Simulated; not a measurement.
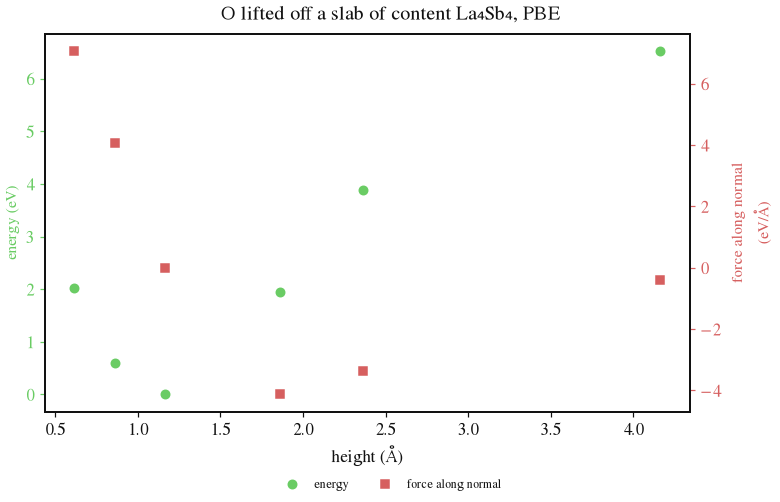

Plotted: energy and force along normal against height for O lifted off a slab of content La₄Sb₄.

Starting cell:
```xyz
9
Lattice="4.6323 0.0000 0.0000 0.0000 6.5510 0.0000 0.0000 0.0000 25.9484" Properties=species:S:1:pos:R:3 pbc="T T T"
La    2.3161    0.0000    8.4999
Sb    2.3161    3.2755    8.4999
La    0.0000    3.2755   10.8161
Sb    0.0000    0.0000   10.8161
La    2.3161    0.0000   13.2521
Sb    2.3161    3.2755   13.2028
La    0.0000    3.2755   15.3142
Sb    0.0000    0.0000   15.4969
O     0.0000    1.6378   16.6607
```

Method: energy and normal force of an adatom against its height over the highest atom of the given rigid slab, above its best place, energies count from the best place, plane waves with PAW datasets, Γ-centred k mesh. Level: PBE, no spin polarisation.

wave cutoff 420 eV; k mesh 6×5×1; occupations Gaussian; smearing width 0.1 eV; boundary dipole corrected; adsorbate O.

The points at height 1.464 Å and 3.164 Å are left out of the plot. What values does the calculation give there?

| height (Å) | energy (eV) | force along normal (eV/Å) |
| --- | --- | --- |
| 1.464 | 0.468 | −2.8 |
| 3.164 | 5.766 | −1.3 |

Note: f shell without a Hubbard U; no spin-orbit coupling, which matters for these elements; without spin the lifted atom lies too high; xc potential rough in thin density.

Wall times with 9 atoms in the input: PBE single point (7 runs), 23 to 53 s each; PBE relaxation, 3.5 min. They ran on 4 threads of Arm Neoverse V1. Launch command: `dft run input.yaml --threads 4 --pin off --max-ram 10240MiB --backend cpu --events-out ev --progress --plain --runs-dir out`. This isn't a like-for-like benchmark. The hosts were shared, so the times are rough. The program was a development build.
